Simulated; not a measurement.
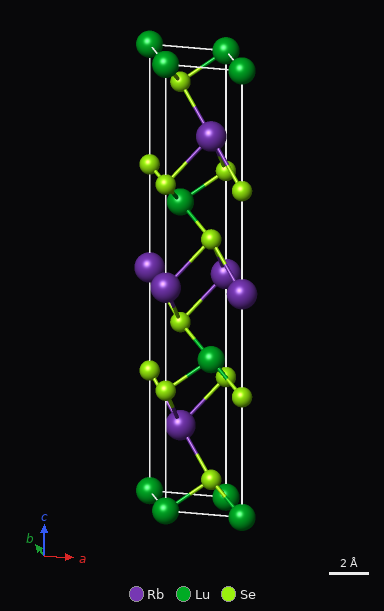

View slightly off an axis, drawn as a ball-and-stick model. The parallelepiped is the conventional unit cell. Cell: a = 4.17 Å, b = 4.17 Å, c = 23.93 Å, α = 90.00°, β = 90.00°, γ = 120.00°.

Provenance: a structure type known for this compound. Earlier steps of the study may have refined or changed the cell and positions. A calculation with the program used it as input.

> Give a description of the structure.

Composition: RbLuSe2. Space group R-3m (No. 166), lattice rhombohedral (trigonal R). In the cell are 3 Rb, 3 Lu, 6 Se, which makes 3 formula units. Each Rb is bonded to six Se at about 3.4 Å. About every Lu there are six Se in an octahedral arrangement at about 2.9 Å. About every Se there are three Rb and three Lu in a distorted octahedral arrangement (about 3.4 Å to Rb, 2.9 Å to Lu). With all bonds counted the structure is a three-dimensional framework. Leaving out the bonds to Rb, what remains is LuSe2 layers parallel to (001).

The calculation used DFT PBE, scalar-relativistic, plane waves, PAW, with a 420 eV plane-wave basis, k-points about 0.18 Å⁻¹ apart, Gaussian smearing of 0.05 eV, no spin polarisation.

> Metal or not?

A semiconductor at this level, with a gap of 1.99 eV, indirect.

> Predict the Bader charges.

Rb +0.77 e; Lu +1.86 e; Se -1.31 e.

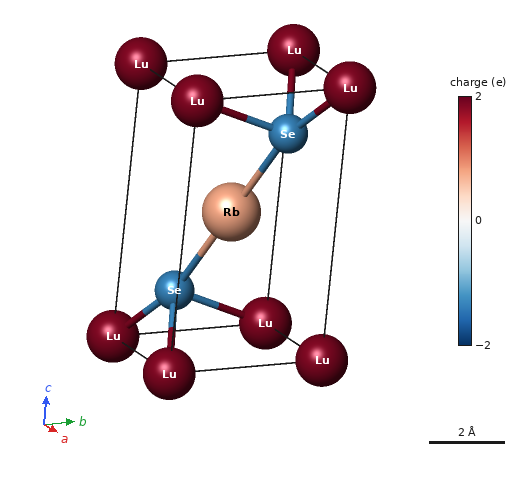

The atoms coloured by those charges. The run's cell of 4 atoms is drawn in a reduced setting, so axes and origin can differ from the first picture.

> Is the structure in equilibrium?

Yes. All forces vanish to within 0.01 eV/Å. The pressure is 0.0 GPa, close to zero.

Cost: the PBE single point behind this (4 atoms in its input) needed 44 s on 2 threads of Intel Xeon 6975P-C (Granite Rapids), with a peak memory of 1.4 GiB. Launch command: `dft run input.yaml --threads 2 --pin off --max-ram 2662MiB --backend cpu --events-out ev --progress --plain --runs-dir out`. The host was shared with other jobs. The program was a development build.
